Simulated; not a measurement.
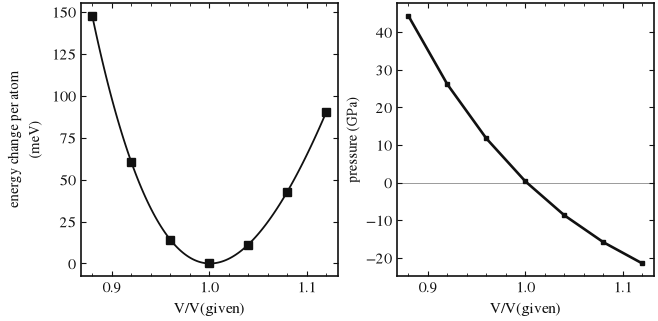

Energy change per atom and pressure against V/V(given) for Ni, space group P6_3/mmc (No. 194).

V(given) is 10.05 Å³/atom.

A third-order Birch–Murnaghan fit gives V0 = 10.06 Å³/atom, B0 = 252 GPa and B′ = 4.8. The energy change per atom is 148 meV at V/V(given) 0.88 and 90 meV at 1.12; the lowest computed point is at V/V(given) 1.00 (0 meV), and no other minimum shows. The pressure falls from 44.32 GPa at V/V(given) 0.88 to −21.52 GPa at 1.12, and changes sign near 1.00.

Calculation: plane-wave DFT, scalar-relativistic PAW made under PBE with cores redone for the functional, no dispersion; the given relaxed cell is scaled uniformly, energy at zero smearing counts from the unscaled cell, pressure at the given Fermi-Dirac smearing is positive in compression. Level: LDA, spin-polarised. The state reached is ferromagnetic.

wave cutoff 420 eV; smearing width 0.05 eV; k mesh 17×17×9.

Cell as given: a = 2.417 Å, b = 2.417 Å, c = 3.973 Å, α = 90.00°, β = 90.00°, γ = 120.00°; 2 atoms.

Keep in mind: search for a lower magnetic state is off.

One of the inputs:
```
crystal:
  lattice:
    - [2.3847151323, 0.0, 0.0]
    - [-1.1923575662, 2.0652238854, 0.0]
    - [0.0, 0.0, 3.9190743326]
  atoms:
    - { symbol: Ni, position: [0.3333333333, 0.6666666667, 0.25], spin: 0.629 }
    - { symbol: Ni, position: [0.6666666667, 0.3333333333, 0.75], spin: 0.629 }
hamiltonian:
  xc: lda
  pseudopotentials:
    kind: paw
    paw:
      Ni: "pseudopotentials/Ni.paw"
basis:
  ecutwfc: 420
  fft_grid_basis: typed
kpoints:
  mp_grid: { grid: [17, 17, 9], shift: [0, 0, 0] }
magnetization:
  spin_polarized: true
scf:
  occupations: { method: fermi_dirac, width: 0.05 }
  lower_state_search: "off"
output:
  stress: true
  write_density: true
  write_potential: true
  elf: true
  volumetric_format: npy
```

Timing: 7 timed runs behind this (inputs of 2 atoms) needed 3.2 to 5.8 s of wall time each (median 3.9 s), on 2 threads (processor not recorded). The program was a development build.
